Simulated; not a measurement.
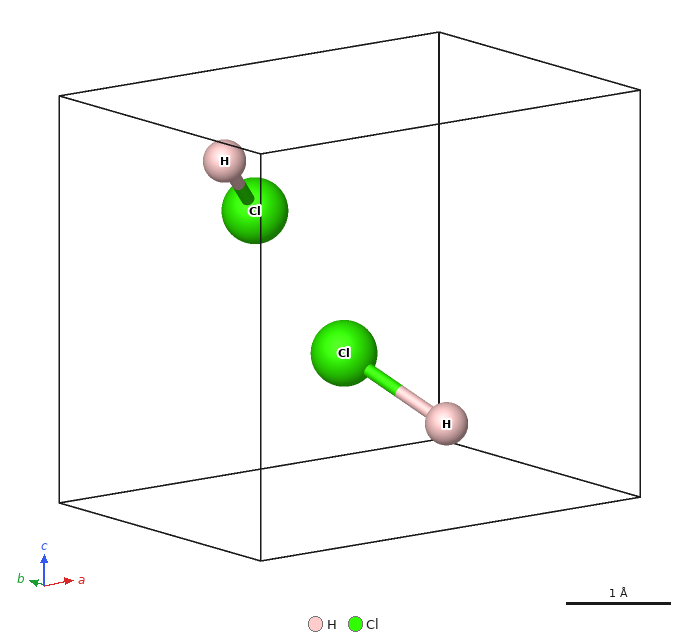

The image is a ball-and-stick drawing of a crystal, viewed slightly off an axis. The simulation cell is drawn as a box. Finite groups of bonded atoms are drawn whole.

```
CELL_PARAMETERS angstrom
-2.63365 0.00000 2.96285
0.00000 -5.43577 0.00000
2.63365 0.00000 2.96285
ATOMIC_POSITIONS crystal
H 0.92500 0.82100 0.07500
H 0.07500 0.32100 0.92500
Cl 0.75000 0.00000 0.25000
Cl 0.25000 0.50000 0.75000
```

Computational set-up: DFT, PAW plane waves, PBE, a cutoff energy of 420 eV, 7×5×7 k-mesh, Fermi-Dirac smearing of 0.1 eV, no spin polarisation.

**What does a Bader analysis give?**

H +0.34 e; Cl -0.34 e.

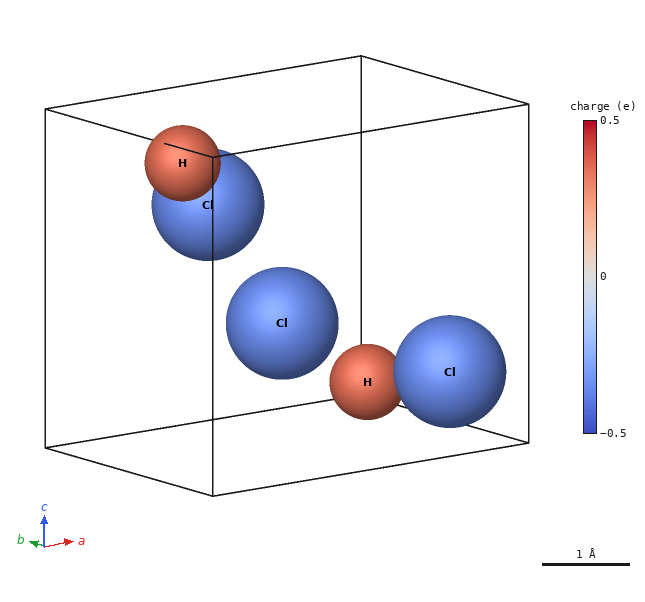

The atoms coloured by those charges.

About the cell: it is a generated cell, made by putting these elements into a known structure type (the compound may or may not exist in this form), and it is unrelaxed. The program was used for an electronic-structure calculation on it.

At this level of theory the cell isn't at rest (force components up to 0.7 eV/Å), so its distances can differ from those at equilibrium, the more so the softer the solid.

Time and hardware: the run behind this (4 atoms in its input) took 42 s of wall time on one thread (processor not recorded). The program was a development build.
